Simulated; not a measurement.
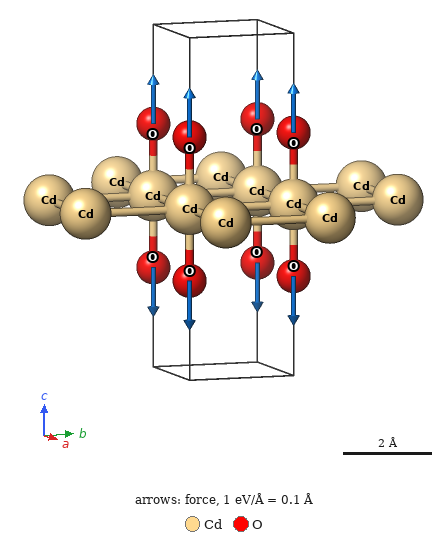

Starting geometry of solid CdO$_{2}$ (a generated structure, set up in P4/mmm) (coarse preliminary run) with the computed forces as blue arrows. A ball-and-stick model of the cell of the calculation, seen slightly off an axis.

Computed with DFT PBE, scalar-relativistic, plane waves, PAW. Set-up: plane-wave cutoff 420 eV; k-point mesh 6 × 6 × 2; occupations gaussian; smearing width 0.1 eV; collinear spin; cell and atoms relaxed; force threshold 0.04 eV/Å; at most 70 steps.

What follows when this structure is relaxed?

It isn't relaxed: the largest force vector, on O atoms, is 11.60 eV/Å. The atoms end up moving mostly along the starting forces (cosine between the two patterns 1.00). The largest moves relative to the cell, 0.45 Å, are those of O atoms. Cd stays in place. The volume changes by +34.3 %, with a = b 2.528 → 3.056 Å (+20.9 %), c 7.925 → 7.284 Å (−8.1 %). Among the contacts that change: Cd–Cd 2.528 → 3.056 Å, Cd–O 1.661 → 1.981 Å. The space group stays P4/mmm (No. 123). Over 11 accepted moves (14 points after the start) the energy falls by 1352 meV per atom. Largest force component: 12 eV/Å at the start, 0.0031 eV/Å at the end. The pressure goes from 57.00 to 0.20 GPa. The SCF was repeated 3 times at an unchanged geometry on a basis and grid sized afresh for the cell, which shifted the energy by 41.2 meV per atom at most.

Limits of the set-up: the k-point mesh may be coarse for a cell with partly filled bands.

The PBE cell relaxation behind this (3 atoms in its input) needed 54 s of wall time on one thread of Arm Neoverse V1, with a peak memory of 0.34 GiB. Command: `dft run input.yaml --threads 1 --pin off --max-ram 2048MiB --backend cpu --events-out ev --progress --plain --runs-dir out`. The host was shared, so the time is rough. The program was a development build.
